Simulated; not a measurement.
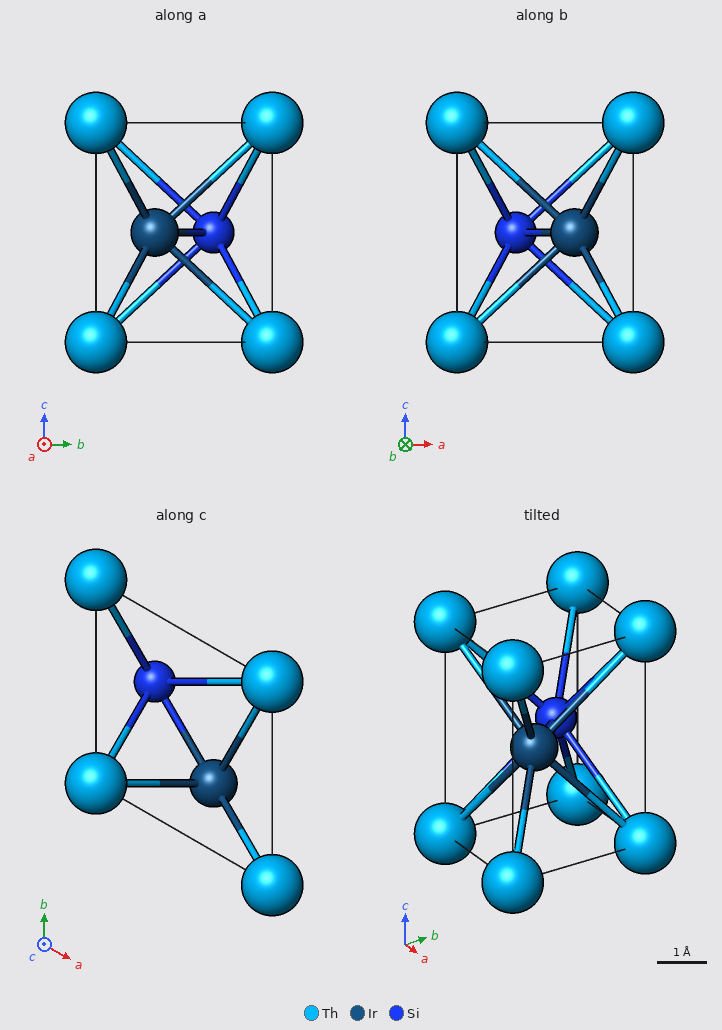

The figure gives a ball-and-stick picture of the atoms, viewed along the a axis, along the b axis, along the c axis and slightly off an axis. Lines trace the edges of the conventional unit cell.

Lattice parameters: a = 4.170 Å, b = 4.170 Å, c = 4.491 Å, α = 90.00°, β = 90.00°, γ = 120.00°. Put a along x and b in the xy plane.

Transcribe the picture into a POSCAR file.

```
Th Ir Si
1.0
     4.170    0.000    0.000
    -2.085    3.611    0.000
     0.000    0.000    4.491
Th Ir Si
1 1 1
Direct
  0.0000 0.0000 0.0000
  0.6667 0.3333 0.5000
  0.3333 0.6667 0.5000
```

Starting structure: a structure type filled with these elements by a generator (whether the compound takes this form wasn't checked). Earlier steps of the study may have refined or changed the cell and positions. A calculation with the program used it as input.

At this level of theory the cell isn't at rest (stretched, at -11 GPa), so its distances can differ from those at equilibrium, the more so the softer the solid.

The PBEsol single point behind this (3 atoms in its input) took 2.8 s of wall time on 4 threads (processor not recorded). The program was a development build.
